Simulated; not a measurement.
Input of the run:

```
crystal:
  lattice:
    - [-2.2540118002, 2.2540118002, 15.9037503281]
    - [2.2540118002, -2.2540118002, 15.9037503281]
    - [2.2540118002, 2.2540118002, -15.9037503281]
  atoms:
    - { symbol: Te, position: [0.8984768428, 0.8984768428, 0.0] }
    - { symbol: Te, position: [0.1015231572, 0.1015231572, 0.0] }
    - { symbol: Pb, position: [0.795860524, 0.795860524, 0.0] }
    - { symbol: Pb, position: [0.4007353943, 0.4007353943, 0.0] }
    - { symbol: Pb, position: [0.0, 0.0, 0.0] }
    - { symbol: Pb, position: [0.5992646057, 0.5992646057, 0.0] }
    - { symbol: Pb, position: [0.204139476, 0.204139476, 0.0] }
    - { symbol: Se, position: [0.5, 0.5, 0.0] }
    - { symbol: Se, position: [0.6997757335, 0.6997757335, 0.0] }
    - { symbol: Se, position: [0.3002242665, 0.3002242665, 0.0] }
basis:
  ecutwfc: 420
kpoints:
  mp_grid: { grid: [12, 12, 12] }
  band_path:
    path:
      - [[0.0, 0.0, 0.0], [0.0, 0.0, 0.5], [0.25, 0.25, 0.25], [0.0, 0.5, 0.0], [0.0, 0.0, 0.0], [0.5, 0.5, -0.5], [0.25502173, 0.74497827, -0.25502173]]
      - [[-0.25502173, 0.25502173, 0.25502173], [0.0, 0.0, 0.0]]
      - [[0.0, 0.0, 0.5], [-0.01004346, 0.01004346, 0.5]]
      - [[0.5, 0.5, -0.01004346], [0.5, 0.5, -0.5]]
    npoints: 14
hamiltonian:
  xc: pbe
scf:
  occupations: { method: gaussian, width: 0.02 }
  n_extra_bands: 25
output:
  forces: true
  stress: true
  eigenvalues: true
  populations: true
  dos: { projected: true, de: 0.02, nscf_kmesh: { grid: [18, 18, 18] } }
  bader: true
  write_density: true
  write_potential: true
  elf: true
  volumetric_format: npy
```

Command:
```bash
dft run input.yaml --threads 4 --pin off --max-ram 8192MiB --backend cpu --events-out ev --progress --plain --runs-dir out
```

What does the calculation give for the electronic structure? The path is Γ–X–P–N–Γ–M–S|S0–Γ|X–R|G–M.

The material is gapped. The gap along this path is 0.38 eV and direct: both edges lie at N. The top valence level at N is a single band, not degenerate (spin aside). The top valence band spans 1.1 eV and the lowest conduction band 2.4 eV. The direct gaps are 2.31 eV at P, 2.93 eV at X and 3.71 eV at M.

The structure is an invented one, so it need not be a known or stable phase. Spin-orbit coupling is left out, which matters for Pb and Te.

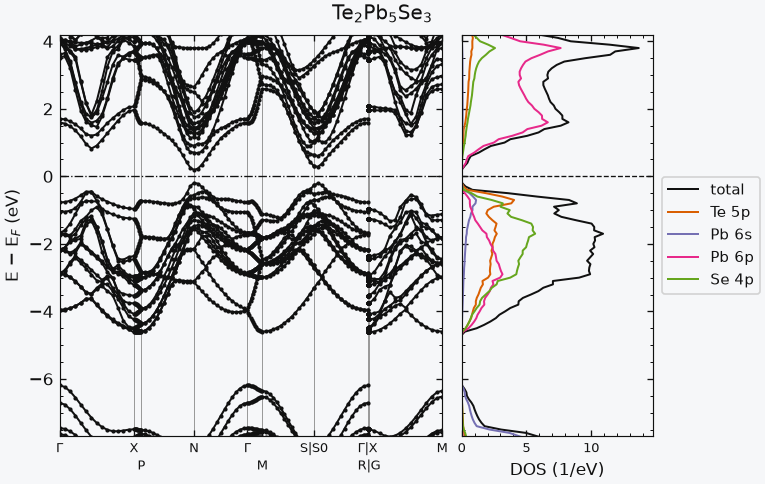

Band structure and density of states. Energies are counted from the Fermi level. The partial curves are projected on Löwdin-orthogonalised atomic shells.

The PBE single point behind this (10 atoms in its input) needed 13 min on 4 threads of Intel Xeon at 2.5 GHz (Skylake/Cascade Lake), with a peak memory of 7.7 GiB. The host was shared, and the program was a development build.
